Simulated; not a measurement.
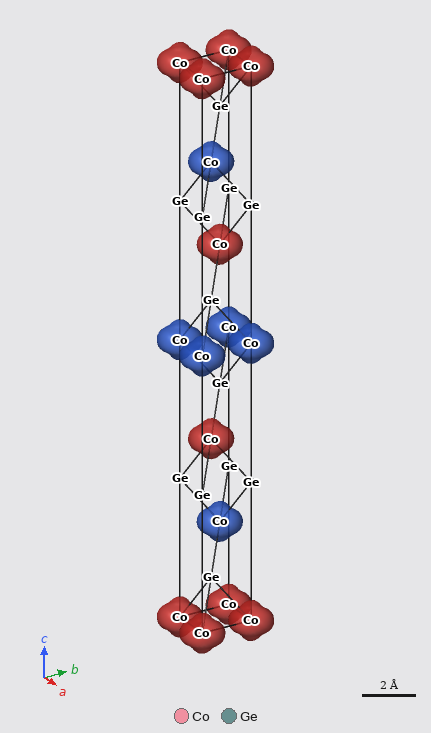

CoGe. Isosurfaces of the spin density (up minus down) at +0.04 (red) and −0.04 e/Å³ (blue), seen slightly off an axis. Sticks mark near contacts.

Space group R-3m; started from the CuPt (L1_1) prototype, which need not be the ambient phase; computed pressure about 3 GPa in this cell; spin-polarised.

These are results of an electronic-structure code, DFT r2SCAN, scalar-relativistic, plane waves, PAW, not measurements.

In a PAW calculation such maps are meaningful between the atoms, not at the nuclei.

```cif
data_structure
_symmetry_space_group_name_H-M 'P 1'
_symmetry_Int_Tables_number 1
_cell_length_a 2.7912
_cell_length_b 2.7912
_cell_length_c 21.8211
_cell_angle_alpha 90.000
_cell_angle_beta 90.000
_cell_angle_gamma 120.000
_cell_volume 147.23
loop_
_atom_site_label
_atom_site_type_symbol
_atom_site_fract_x
_atom_site_fract_y
_atom_site_fract_z
_atom_site_occupancy
Co1 Co 0.00000 0.00000 0.00000 1
Co2 Co 0.66667 0.33333 0.33333 1
Co3 Co 0.33333 0.66667 0.66667 1
Ge1 Ge 0.00000 0.00000 0.25000 1
Ge2 Ge 0.66667 0.33333 0.58333 1
Ge3 Ge 0.33333 0.66667 0.91667 1
Co4 Co 0.33333 0.66667 0.16667 1
Co5 Co 0.00000 0.00000 0.50000 1
Co6 Co 0.66667 0.33333 0.83333 1
Ge4 Ge 0.66667 0.33333 0.08333 1
Ge5 Ge 0.33333 0.66667 0.41667 1
Ge6 Ge 0.00000 0.00000 0.75000 1
```

### Where is the spin, and how is it ordered?

The spin density sits on Co: +0.6 μB (×3) and −0.6 μB (×3) in one cell of 12 atoms: antiferromagnetic in this solution, which needn't be the ground state, with nearest magnetic neighbours parallel and the sign changing further off. The cell of the calculation (4 atoms) carries 0.0 μB of net spin moment.

Run time: the r2SCAN single point behind this (4 atoms in its input) took 2.6 min on one thread of virtual AMD Turin (Zen 5), with a peak memory of 1.1 GiB. Launch command: `dft run input.yaml --threads 1 --pin off --max-ram 2560MiB --backend cpu --events-out ev --progress --plain --runs-dir out`. The host was shared with other jobs. The program was a development build.
